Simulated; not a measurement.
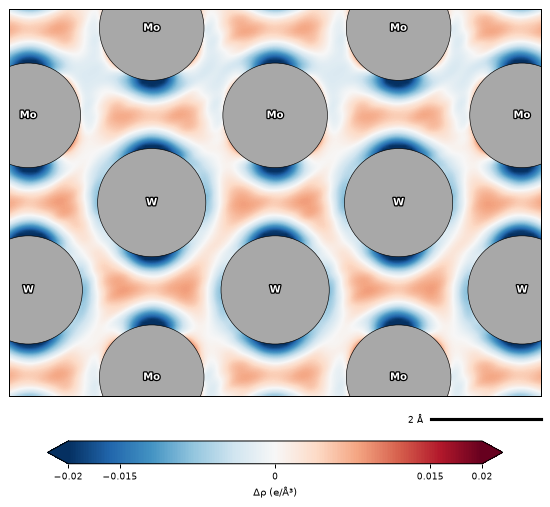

MoW. Difference of the valence pseudo-densities of two functionals at the same geometry, on the (11̄0) plane of the calculation cell: one of LDA and r2SCAN less the other.

Space group Fd-3m; a structure generated by program, which may or may not match a known phase; computed without spin polarisation.

Both computed with an electronic-structure code (plane waves, PAW), on the same k-point mesh. Grey discs cover the atomic cores.

Which was subtracted from which, and what does the map show?

Answer. It is r2SCAN less LDA. Against LDA, r2SCAN gives less density around Mo (−0.005 e/Å³ on average at 1.1 Å from the nucleus) and less density around W (−0.006 e/Å³ on average at 1.1 Å from the nucleus).

Of two timed runs behind this (inputs of 4 atoms), the shorter took 1.9 min of wall time and the longer 2.8 min, on one thread of Intel Xeon at 2.5 GHz (Skylake/Cascade Lake). The hosts were shared with other jobs. The program was a development build.
